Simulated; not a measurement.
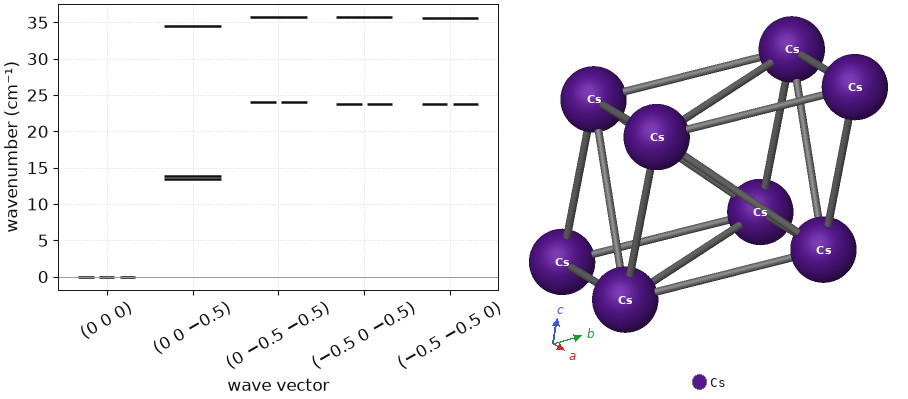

Figure. Phonon frequencies at several wave vectors (in fractions of the reciprocal vectors of the given cell) for Cs, space group Fmmm (No. 69). Imaginary frequencies are drawn as negative. The cell is drawn beside the plot.

No frequency is imaginary, so the structure is stable to these displacements at the wave vectors computed. The highest mode among the wave vectors computed lies at 35.8 cm⁻¹, at (0 −0.5 −0.5).

Method: harmonic phonon frequencies at the irreducible points of a q mesh with atoms at rest in the given cell, q in fractions of the reciprocal cell vectors, no long-range term at q = 0, imaginary frequencies are negative, the first points where there are many; plane waves with PAW datasets. Level: PBE, no spin polarisation.

- wave cutoff: 420 eV
- k mesh: 12×12×12
- occupations: Fermi–Dirac
- smearing width: 0.15 eV
- pressure: 0 GPa
- phonon method: linear response
- q mesh: 2×2×2

Structure:
```xyz
1
Lattice="0.0000 3.8886 3.9049 3.8723 0.0000 3.9049 3.8723 3.8886 0.0000" Properties=species:S:1:pos:R:3 pbc="T T T"
Cs    0.0000    0.0000    0.0000
```

Caveats: levels loosely converged; metal sensitive to the k mesh.

Run time: the PBE phonon run behind this took 29 min of wall time on one thread of Arm Neoverse N1, with a peak memory of 1.7 GiB. Launch command: `dft run input.yaml --threads 1 --pin off --max-ram 2560MiB --backend cpu --events-out ev --progress --plain --runs-dir out`. The host was shared, and the program was a development build.
